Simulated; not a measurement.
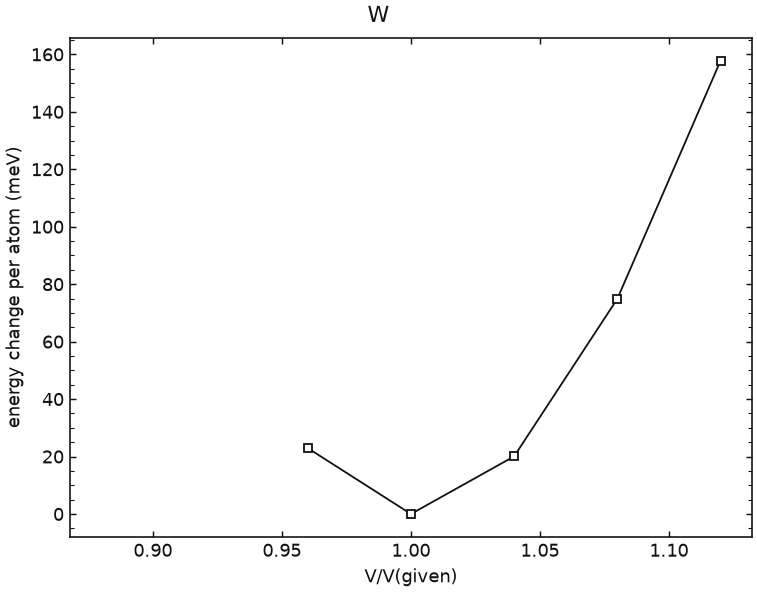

The plot gives the computed energy change per atom against V/V(given) for W, space group P6/mmm (No. 191).

Starting cell:
```yaml
crystal:
  lattice:
    - [4.74800, 0.00000, 0.00000]
    - [-2.37400, 4.11189, 0.00000]
    - [0.00000, 0.00000, 2.63553]
  atoms:
    - { symbol: W, position: [0.00000, 0.00000, 0.00000] }
    - { symbol: W, position: [0.33333, 0.66667, 0.50000] }
    - { symbol: W, position: [0.66667, 0.33333, 0.50000] }
```

Calculation: plane-wave DFT, scalar-relativistic PAW made under PBE with cores redone for the functional, no dispersion; the given relaxed cell is scaled uniformly, energy at zero smearing counts from the unscaled cell, pressure at the given Fermi-Dirac smearing is positive in compression. Level: BLYP, no spin polarisation.

wave cutoff 420 eV; smearing width 0.1 eV; k mesh 9×9×13.

V(given) is 17.15 Å³/atom.

The points at V/V(given) 0.88 and 0.92 are left out of the plot. What values does the calculation give there?

| V/V(given) | energy change per atom (meV) |
| --- | --- |
| 0.88 | 240 |
| 0.92 | 99 |

Time and hardware: 7 timed runs behind this (BLYP equation of state; inputs of 3 atoms) needed 4.7 to 8.9 s of wall time each (median 5.7 s), on 2 threads of AMD EPYC 7R43 (Zen 3). The hosts were shared, so the times are rough. The program was a development build.
